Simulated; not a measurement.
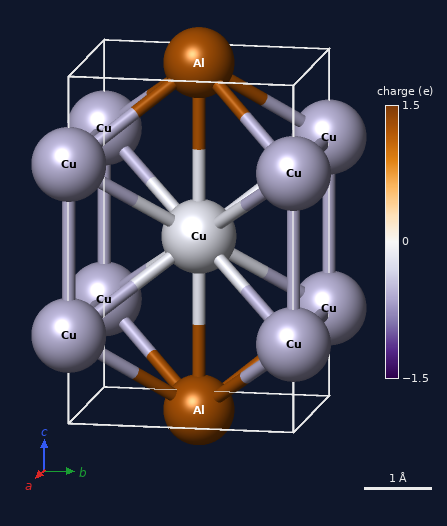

A ball-and-stick rendering, viewed slightly off an axis. Thin lines show the simulation cell, with boundary atoms drawn in all their periodic places. The atoms of this AlCu$_{3}$ cell are coloured by their Bader charge.

All computed values are from the program, DFT PBE, scalar-relativistic, plane waves, PAW. Settings: plane-wave cutoff 420 eV, k-grid 18×12×10, Gaussian smearing of 0.1 eV, no spin polarisation.

**Interpret the colouring.**

Most positive: Al; most negative: Cu. Charges: about Al +1.3 e; Cu -0.5 to -0.2 e.

Provenance: a structure type filled with these elements by a generator (whether the compound takes this form wasn't checked). Earlier steps of the study, as a rule a relaxation of our own, may have changed the cell and positions, so they can lie some per cent off the listed ones. It went into a calculation with the program.

Cost: the PBE single point behind this (4 atoms in its input) took 80 s of wall time on one thread of Intel Xeon 6975P-C (Granite Rapids), with a peak memory of 1.1 GiB. The host was shared with other jobs. The program was a development build.
